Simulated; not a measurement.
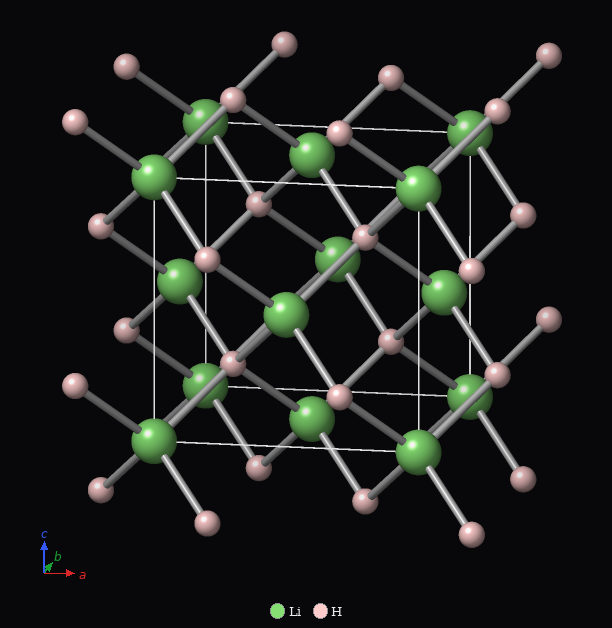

We look at a ball-and-stick model of the crystal slightly off an axis. The box is the drawn cell (a repeat of the simulation cell); atoms on or close to its faces, edges and corners are drawn wherever they repeat. Every bond is drawn to its end, so some atoms lie outside the box.

LiH, a = 4.290 Å, b = 4.290 Å, c = 4.290 Å, α = 90.00°, β = 90.00°, γ = 90.50°. Strictly the space group is Imm2 (No. 44, within 0.01 Å). It is a distorted form of a face-centred cubic structure, space group F-43m (No. 216) within 0.25 Å: zinc blende (sphalerite type). The cell started as a structure type filled with these elements by a generator (whether the compound takes this form wasn't checked). The cell was then strained or its atoms displaced on purpose. It went into a calculation with the program.

This one geometry was computed with an electronic-structure code (DFT, plane waves, PAW) at three levels of theory: r2SCAN, HSE06 and PBE. It was relaxed with r2SCAN and then strained.

How does the band gap change with the level of theory?

PBE: a gap of 4.18 eV, indirect; r2SCAN: a gap of 4.70 eV, indirect; HSE06: a gap of 5.23 eV, indirect.

Collect the results in a table.

| level | cutoff (eV) | k-mesh of the run's cell | gap (eV) | pressure (GPa) |
| --- | --- | --- | --- | --- |
| r2SCAN | 500 | 10×10×10 | 4.70 | 0.0 |
| HSE06 | 420 | 8×8×8 | 5.23 | -0.3 |
| PBE | 420 | 10×10×10 | 4.18 | -0.1 |

Gaps are taken on the k-mesh, the band path or extra points of each run.

Wall time of the runs with 2 atoms in the input: PBE single point, 1 s; r2SCAN single point, 1.9 s; HSE06 single point, 16 s. They ran on 4 threads (processor not recorded). The times give a sense of scale, and aren't a controlled comparison. The program was a development build.
